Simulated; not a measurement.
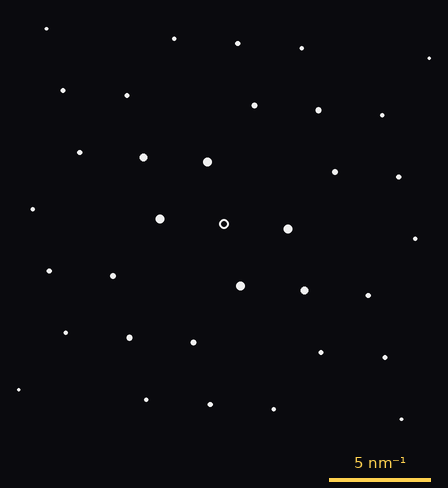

Computed electron diffraction pattern, 100 kV, single scattering only, B = 0.8 Å².

Candidate phases (model or computed cells):
A. Mo, space group Pm-3m (No. 221), a = 2.64 Å
B. Si, space group P6_3/mmc (No. 194), a = 2.71 Å, c = 4.57 Å (hexagonal axes)
C. Si, space group Fm-3m (No. 225), a = 3.828 Å
D. Si, space group Fd-3m (No. 227), a = 5.445 Å

Identify the phase and the zone axis.

Candidate D (Si), along [110] or an equivalent direction. The spots form a centred rectangular net with both shortest vectors at d = 3.14 Å, 70.5° apart. They index as -1 1 -1 and -1 1 1; no zone of the other candidates with indices up to 3 has this net. Some points of the net are extinct or too weak to see.

Cost: 4 timed runs behind this needed 0.56 to 4.8 s of wall time each, on 2 to 4 threads of Arm Neoverse V1 (where recorded). Some hosts were shared with other jobs. The program was a development build.
